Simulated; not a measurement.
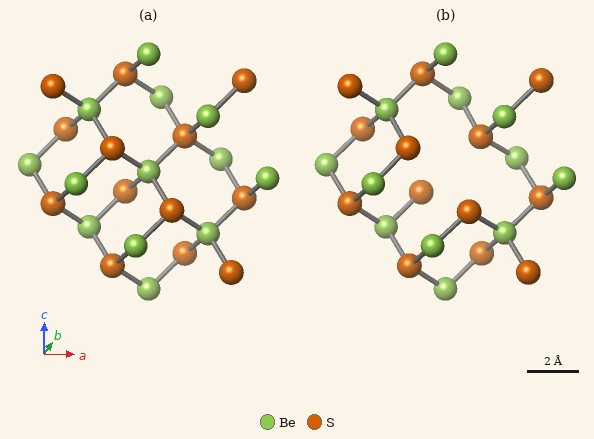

Left: perfect BeS. Right: the same region with one point defect, after relaxing the atoms in a supercell of 64 sites. Style: ball-and-stick. Shown: the atoms within 5.4 Å of one point, in a slice 4.2 Å thick across the line of sight, slightly off an axis.

These are results of DFT, PBEsol, PAW, plane waves, not measurements. (plane-wave cutoff 420 eV; k-point mesh 1 × 1 × 1; mesh shifted by (0.25, 0.25, 0.25); collinear spin) Fermi-Dirac smearing of 0.01 eV. The axes drawn are those of the host's conventional cell.

> Which defect is it?

A beryllium atom is taken out (a vacancy).

The charge state of the cell is 0.

> What does the relaxation do around it?

Around the empty Be site the host had 4 S at 2.09 Å; after relaxation the nearest atoms are 4 S at 2.05 to 2.16 Å. Of the host's atoms, a beryllium atom moves furthest from its site, by 0.08 Å. The cell's net moment is 2.00 μB.

Cost: the PBEsol relaxation behind this (63 atoms in its input) took 5.8 s on one NVIDIA GB300 GPU, with 8 threads of Arm Neoverse V2. The machine was shared, and the program was a development build.
